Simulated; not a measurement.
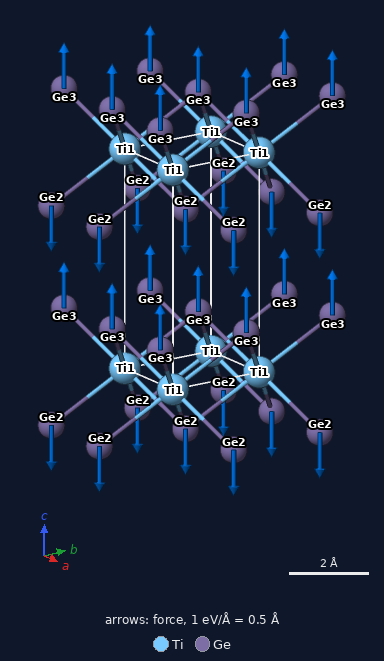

Starting geometry of a crystal of TiGe$_{2}$ (a generated structure, set up in P-3m1) (coarse preliminary run) with the computed forces as blue arrows. A ball-and-stick model of the cell of the calculation, seen slightly off an axis.

The calculation used an electronic-structure code, DFT PBE, scalar-relativistic, plane waves, PAW.

Input
```yaml
crystal:
  lattice:
    - [3.46050518, 0.0, 0.0]
    - [-1.73025259, 2.9968854, 0.0]
    - [0.0, 0.0, 5.66323817]
  atoms:
    - { symbol: Ti, position: [0.0, 0.0, 0.0] }
    - { symbol: Ge, position: [0.66666667, 0.33333333, 0.76209003] }
    - { symbol: Ge, position: [0.33333333, 0.66666667, 0.23790997] }
basis:
  ecutwfc: 420
kpoints:
  mp_grid: { grid: [6, 6, 4] }
hamiltonian:
  xc: pbe
scf:
  occupations: { method: gaussian, width: 0.1 }
  lower_state_search: "off"
output:
  forces: true
  stress: true
  eigenvalues: true
relax:
  adjacent_minimum: "off"
  f_tol: 0.04
  max_steps: 70
  cell: { stress_tol: 0.4 }
```

Launched with:
```bash
dft run input.yaml --threads 1 --pin off --max-ram 2560MiB --backend cpu --events-out ev --progress --plain --runs-dir out
```

> Is this structure relaxed? If not, where do the atoms go?

It isn't relaxed: the largest force vector, on Ge atoms, is 2.41 eV/Å. The atoms end up moving mostly along the starting forces (cosine between the two patterns 1.00). The largest moves relative to the cell, 0.58 Å, are those of Ge2 and Ge3. Ge2 goes along −c. Ti stays in place. The volume changes by −12.7 %, with a = b 3.461 → 3.025 Å (−12.6 %), c 5.663 → 6.470 Å (+14.2 %). Near-neighbour distances that change, for instance: Ge2–Ge3 3.578 → 2.830 Å, Ti1–Ti1 3.461 → 3.025 Å, Ti1–Ge2 2.410 → 2.748 Å. Among the angles between lasting bonds that change: Ge2–Ti1–Ge2 91.8° → 66.8°, Ti1–Ge3–Ti1 91.8° → 66.8°, Ge2–Ti1–Ge3 88.2° → 113.2°. The space group stays P-3m1 (No. 164). After 10 accepted moves (12 points after the start) the energy has fallen by 709 meV per atom. Largest force component: 2.4 eV/Å at the start, 0.0013 eV/Å at the end. Pressure: 15.18 GPa at the start and 0.00 GPa at the end. At 2 points the geometry stayed and the basis and grid were re-selected for the new cell (energy shift of 1.6 meV per atom at most each time).

Cost: the PBE cell relaxation behind this (3 atoms in its input) took 30 s on one thread of Arm Neoverse V1, with a peak memory of 0.35 GiB. The host was shared, and the program was a development build.
